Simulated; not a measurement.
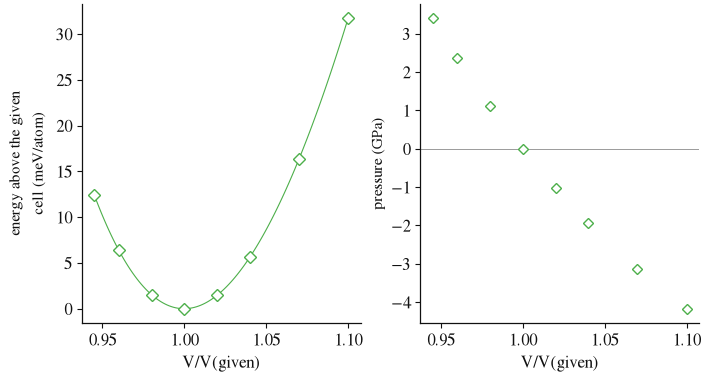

The figure shows the energy above the given cell and pressure against V/V(given) for SrAl₄, space group I4/mmm (No. 139) (cell built by us, not taken from a database).

Cell as given: a = 6.451 Å, b = 6.451 Å, c = 6.451 Å, α = 139.55°, β = 139.55°, γ = 58.54°; 5 atoms.

How it was computed, with an electronic-structure code: plane-wave density functional theory, PAW datasets, Gaussian smearing 0.05 eV: equation of state, the given cell scaled in volume with shape and atoms relaxed at each volume (as far as symmetry leaves them free); third-order Birch-Murnaghan fit. Level: PBE, no spin polarisation.

PAW set soft_2; wave cutoff 420 eV; k mesh 10×10×10; symmetry use detected.

V(given) is 22.39 Å³/atom.

### What equilibrium volume and bulk modulus follow from the curve?

A third-order Birch–Murnaghan fit gives V0 = 22.39 Å³/atom, B0 = 53.5 GPa and B′ = 4.3.

### Read off the course of the pressure.

It falls from 3.399 GPa at V/V(given) 0.945 to −4.172 GPa at 1.100, and changes sign near 1.000.

### Is there a gap?

No, the levels on the k mesh show a metal at every point.

Wall times with 5 atoms in the input, where recorded: PBE fixed-volume relaxation (7 runs), 4.6 to 7.4 s each; PBE single point, 23 s. They ran on 4 threads of Intel Xeon 6975P-C (Granite Rapids). Each time covers all that its run computed. The hosts were shared, so the times are rough. The program was a development build.
